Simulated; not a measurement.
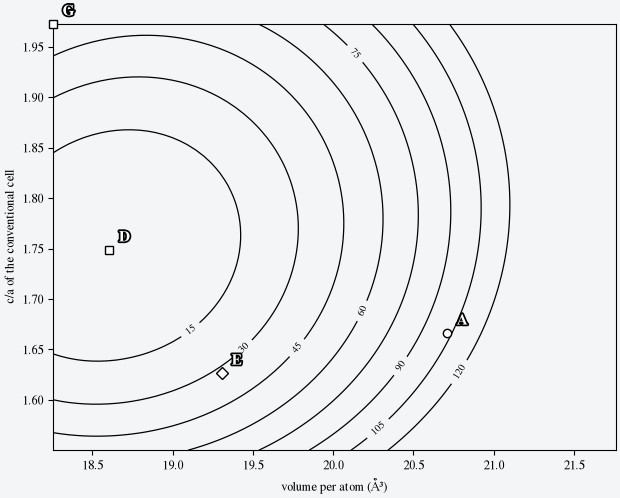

ThSeO (P4/nmm, No. 129; 6 atoms in the cell). 
- The energy is mapped over volume and the cell's shape.
- The first coordinate is: volume per atom; the second: c/a of the conventional cell.
- Nothing is relaxed (fractional coordinates fixed).
- Grid: 11 × 11 points.
- Points are written as (first, second).
- All energies are given in meV/atom relative to the lowest grid point.
- Theory: DFT PBEsol, scalar-relativistic, plane waves, PAW. Settings: cutoff 420 eV, k-mesh 10×10×6 in the order of the run's cell vectors, gaussian smearing 0.05 eV, no spin polarisation.

Drawn: contour lines labelled in meV/atom (none above 120), lettered points. Between grid points the surface is interpolated.

### Is G the lowest point of the computed grid?

No. G lies 59 meV/atom above the lowest grid point, which is at (18.605 Å³, 1.749).

### Rank the lettered points by energy, lowest first.

D (0 meV/atom), E (32 meV/atom), G (59 meV/atom), A (103 meV/atom).

### What kind of point is each of A, D, E: minimum, saddle, maximum or slope?

A: on a slope; D: minimum; E: on a slope. (In these two coordinates alone; a stationary point may lie a little off the grid point.)

Run time: the run behind this (6 atoms in its input) took 18 min on 4 threads of Arm Neoverse V1. Launch command: `dft run input.yaml --threads 4 --pin off --max-ram 10240MiB --backend cpu --events-out ev --progress --plain --runs-dir out`. The host was shared, and the program was a development build.
